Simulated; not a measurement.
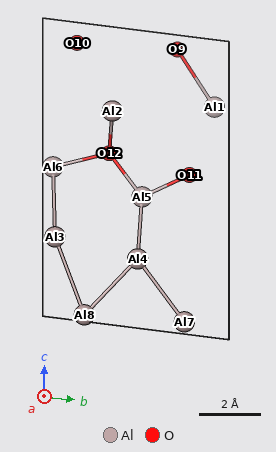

This is the input geometry for a relaxation of crystalline Al₂O (a generated structure, set up in P1) (coarse preliminary run). The picture is a ball-and-stick view of the cell of the calculation, seen along the a axis.

Computed with DFT PBE, scalar-relativistic, plane waves, PAW.

Input file:
```yaml
crystal:
  lattice:
    - [3.1087998763, 0.0, 0.0]
    - [-0.1869644418, 6.2330122503, 0.0]
    - [-0.6211848125, -1.2367865145, 9.810971593]
  atoms:
    - { symbol: Al, position: [0.2031887701, 0.9220110165, 0.7739105627] }
    - { symbol: Al, position: [0.9929570142, 0.374341055, 0.7178813648] }
    - { symbol: Al, position: [0.9852136319, 0.0668529922, 0.2713996548] }
    - { symbol: Al, position: [0.9785166061, 0.5100601042, 0.232307501] }
    - { symbol: Al, position: [0.51881851, 0.5333010913, 0.44227511] }
    - { symbol: Al, position: [0.509845411, 0.0562411115, 0.5054092036] }
    - { symbol: Al, position: [0.9470369779, 0.7602945055, 0.0410607342] }
    - { symbol: Al, position: [0.9467749206, 0.224108357, 0.0221778707] }
    - { symbol: O, position: [0.4256815405, 0.7227903677, 0.9515620237] }
    - { symbol: O, position: [0.4276950973, 0.185180015, 0.9313632441] }
    - { symbol: O, position: [0.5147872888, 0.7874311236, 0.5357940296] }
    - { symbol: O, position: [0.5494842317, 0.3573882606, 0.5748587007] }
basis:
  ecutwfc: 420
kpoints:
  mp_grid: { grid: [6, 4, 2] }
hamiltonian:
  xc: pbe
scf:
  occupations: { method: gaussian, width: 0.1 }
  lower_state_search: "off"
output:
  forces: true
  stress: true
  eigenvalues: true
relax:
  adjacent_minimum: "off"
  f_tol: 0.04
  max_steps: 70
  cell: { stress_tol: 0.4 }
```

Run as
```bash
dft run input.yaml --threads 1 --pin off --max-ram 2560MiB --backend cpu --events-out ev --progress --plain --runs-dir out
```

### Predict the outcome.

Al7 moves most relative to the cell: 1.28 Å along [0 −3 −2]. By element the largest moves are Al 1.28 Å, O 0.62 Å. Cell: a 3.109 → 3.043 Å (−2.1 %), b 6.236 → 6.608 Å (+6.0 %), c 9.908 → 9.164 Å (−7.5 %), α 97.1° → 98.0°, β 93.6° → 90.0°, γ 91.7° → 90.2°. Volume −4.0 %. Among the contacts that change: Al3–Al7 2.785 → 3.716 Å, Al1–O11 2.657 → 1.883 Å, Al1–O9 2.357 → 1.852 Å, Al2–O12 2.301 → 1.963 Å. New near contacts form: Al1–O11 (2.66 → 1.88 Å). Near contacts open: Al3–Al7 (2.79 → 3.72 Å). Bond angles that change, for instance: Al3–Al8–Al4 64.2° → 98.0°, Al1–O9–Al7 95.3° → 122.5°, Al5–O11–Al6 138.1° → 113.4°. The space group, which depends on the tolerance, stays P1 (No. 1). The energy falls by 2.353 eV per cell of the calculation in 16 accepted moves (22 points after the start). Largest force component: 0.91 eV/Å at the start, 0.026 eV/Å at the end. The pressure goes from −0.99 to −0.04 GPa. The line search rejected the trial steps at points 12, 15, 17, 20 of the run, counted from 0. The SCF was repeated twice at an unchanged geometry on a basis and grid sized afresh for the cell, which shifted the energy by 9.0 meV per cell of the calculation at most. Cost: 7.7 min on 1 thread of Arm Neoverse V1 (shared host), peak memory 0.45 GiB.

The structure at the end:

```
Al O
1.0
     3.04092    0.03830    0.10480
    -0.10610    6.60698    0.01131
    -0.29211   -1.29138    9.06743
Al O
8 4
Direct
  0.45953 0.97509 0.78464
  0.95871 0.31861 0.70990
  0.95450 0.00311 0.26758
  0.96024 0.59418 0.23644
  0.45936 0.58396 0.47073
  0.45541 0.05246 0.50074
  0.96050 0.61924 0.93031
  0.95772 0.23751 0.06352
  0.46180 0.76022 0.89472
  0.45711 0.16379 0.96036
  0.45632 0.82011 0.59599
  0.45882 0.37171 0.58509
```

The end point in the same view:

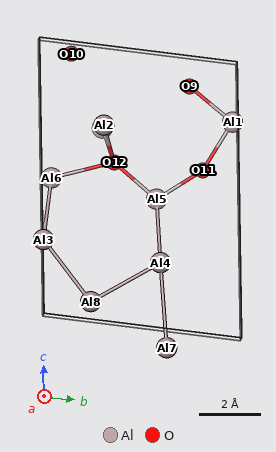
